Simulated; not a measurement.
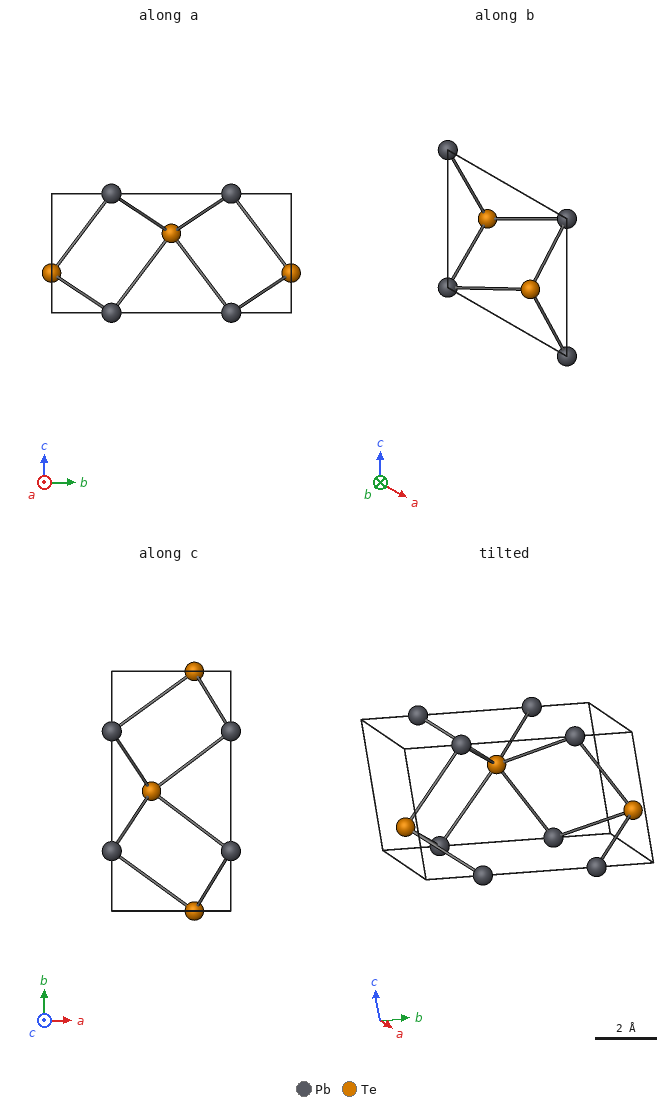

The image is a ball-and-stick drawing of a crystal, viewed along the a axis, along the b axis, along the c axis and slightly off an axis. The conventional unit cell is outlined; an atom on or near a face, edge or corner is repeated at each equivalent position.

Lattice parameters: a = 4.571 Å, b = 7.962 Å, c = 4.571 Å, α = 90.00°, β = 120.00°, γ = 90.00°.

Convert the drawing into a table of Wyckoff sites, with free fractional coordinates to two decimals.

Space group Pm (No. 6).
```
atom  site       x     y       z
  Pb    2c    0.00  0.75    0.00
  Te    1b  0.3333  0.50  0.6667
  Te    1a    0.69  0.00  0.3333
```

Its origin is a structure type filled with these elements by a generator (whether the compound takes this form wasn't checked). The cell was then strained or its atoms displaced on purpose. A calculation with the program used it as input.

Timing: the PBE single point behind this (4 atoms in its input) took 25 s on 2 threads of Arm Neoverse V2, with a peak memory of 0.72 GiB. The host was shared with other jobs. The program was a development build.
